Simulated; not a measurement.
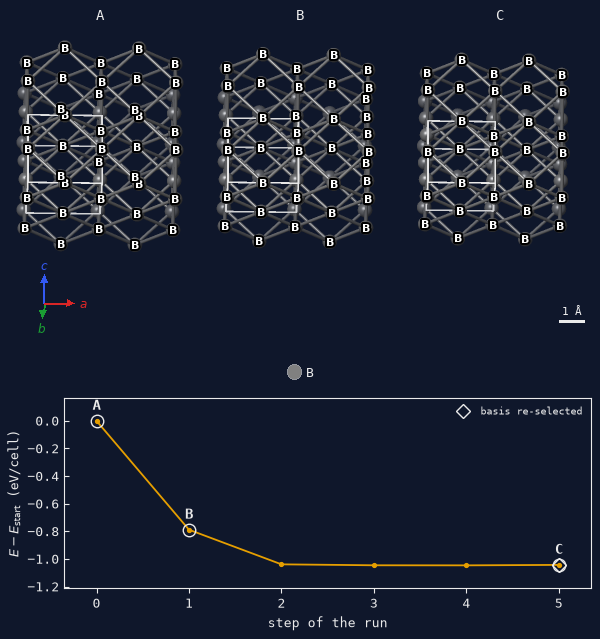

Frames of a relaxation of solid B (a generated structure, set up in Pm-3m) (coarse preliminary run), marked on the history of the run. Style: ball-and-stick. Shown: the cell of the calculation, repeated 2 × 2 × 2 with one cell outlined, from a free direction.

The calculation used an electronic-structure code, DFT PBE, scalar-relativistic, plane waves, PAW.

Input
```yaml
crystal:
  lattice:
    - [2.97163327, 0.0, 0.0]
    - [0.0, 2.97163327, 0.0]
    - [0.0, 0.0, 2.97163327]
  atoms:
    - { symbol: B, position: [0.5, 0.0, 0.0] }
    - { symbol: B, position: [0.0, 0.5, 0.0] }
    - { symbol: B, position: [0.0, 0.0, 0.5] }
basis:
  ecutwfc: 420
kpoints:
  mp_grid: { grid: [6, 6, 6] }
hamiltonian:
  xc: pbe
scf:
  occupations: { method: gaussian, width: 0.1 }
  lower_state_search: "off"
output:
  forces: true
  stress: true
  eigenvalues: true
relax:
  adjacent_minimum: "off"
  f_tol: 0.04
  max_steps: 70
  cell: { stress_tol: 0.4 }
```

Command:
```bash
dft run input.yaml --threads 1 --pin off --max-ram 2560MiB --backend cpu --events-out ev --progress --plain --runs-dir out
```

### What happens along the run?

No atom moves by more than 0.005 Å relative to the cell. The volume changes by −24.8 %, with a = b = c 2.972 → 2.703 Å (−9.0 %). Near-neighbour distances that change, for instance: B1–B2 2.101 → 1.911 Å. The space group stays Pm-3m (No. 221). Over 4 accepted moves (5 points after the start) the energy falls by 1.043 eV per cell of the calculation. All forces vanish by symmetry, so only the cell relaxes. The pressure goes from −41.19 to −0.28 GPa. At 1 point the geometry stayed and the basis and grid were re-selected for the new cell (energy shift of 3.3 meV per cell of the calculation at most each time). The run took 2.5 s on 1 thread of Arm Neoverse V1, on a shared host, peak memory 0.25 GiB. Energy changes below include the shifts from bases selected anew. From step 0 to 1: volume −13.9 %, energy −0.788 eV per cell of the calculation. From step 1 to 5: volume −12.6 %, energy −0.255 eV per cell of the calculation.

```json
{"step": "0", "E − E(0), meV/atom": "0.00", "pressure, GPa": "-41.19", "volume, Å³/atom": "8.747", "note": ""}
{"step": "1", "E − E(0), meV/atom": "-262.79", "pressure, GPa": "-25.46", "volume, Å³/atom": "7.529", "note": ""}
{"step": "2", "E − E(0), meV/atom": "-346.30", "pressure, GPa": "5.87", "volume, Å³/atom": "6.430", "note": ""}
{"step": "3", "E − E(0), meV/atom": "-348.58", "pressure, GPa": "-1.09", "volume, Å³/atom": "6.611", "note": ""}
{"step": "4", "E − E(0), meV/atom": "-348.74", "pressure, GPa": "0.00", "volume, Å³/atom": "6.581", "note": ""}
{"step": "5", "E − E(0), meV/atom": "-347.65", "pressure, GPa": "-0.28", "volume, Å³/atom": "6.581", "note": "same geometry, new basis"}
```
